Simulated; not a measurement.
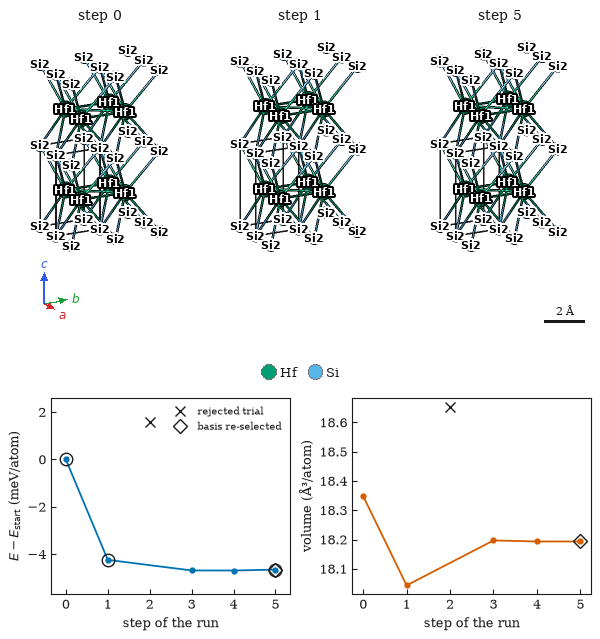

Frames of a relaxation of crystalline HfSi (a generated structure, set up in P-6m2), marked on the history of the run. The picture is a ball-and-stick view of the cell of the calculation, repeated 2 × 2 × 2 with one cell outlined, seen slightly off an axis.

Computed with DFT PBE, scalar-relativistic, plane waves, PAW.

The input:
```yaml
crystal:
  lattice:
    - [3.1737537799, 0.0, 0.0]
    - [-1.5868768899, 2.7485513987, 0.0]
    - [0.0, 0.0, 4.2068303259]
  atoms:
    - { symbol: Hf, position: [0.6666666667, 0.3333333333, 0.5] }
    - { symbol: Si, position: [0.0, 0.0, 0.0] }
basis:
  ecutwfc: 420
kpoints:
  mp_grid: { grid: [24, 24, 14] }
hamiltonian:
  xc: pbe
scf:
  occupations: { method: gaussian, width: 0.1 }
output:
  forces: true
  stress: true
  eigenvalues: true
  write_density: true
  write_potential: true
  elf: true
  volumetric_format: npy
relax:
  adjacent_minimum: "off"
  f_tol: 0.01
  max_steps: 80
  cell: { stress_tol: 0.05 }
```

Launched with:
```bash
dft run input.yaml --threads 1 --pin off --max-ram 2560MiB --backend cpu --events-out ev --progress --plain --runs-dir out
```

Q: Describe the path.

A: After 3 accepted moves (5 points after the start) the energy has fallen by 4.6 meV per atom. All forces vanish by symmetry, so only the cell relaxes. Pressure: −0.11 GPa at the start and 0.00 GPa at the end. The line search rejected the trial step at point 2 of the run, counted from 0. The SCF was repeated once at an unchanged geometry on a basis and grid sized afresh for the cell, which shifted the energy by less than 0.05 meV per atom at most. No atom moves by more than 0.005 Å relative to the cell. The drawn cell changes as follows: a = b 3.174 → 3.126 Å (−1.5 %), c 4.207 → 4.301 Å (+2.2 %); the volume changes by −0.8 %. Near-neighbour distances that change, for instance: Hf1–Hf1 3.174 → 3.126 Å, Hf1–Si2 2.790 → 2.807 Å. Bond angles that change, for instance: Hf1–Si2–Hf1 97.9° → 100.0°. The space group stays P-6m2 (No. 187). From step 0 to 1: volume −1.7 %, energy −4.2 meV per atom. From step 1 to 5: volume +0.8 %, energy −0.4 meV per atom.

Time and hardware: a run of the PBE cell relaxation behind this (2 atoms in its input) took 3.9 min (wall time) on one thread of Arm Neoverse V1, with a peak memory of 0.64 GiB. The host was shared, so the time is rough. The program was a development build.
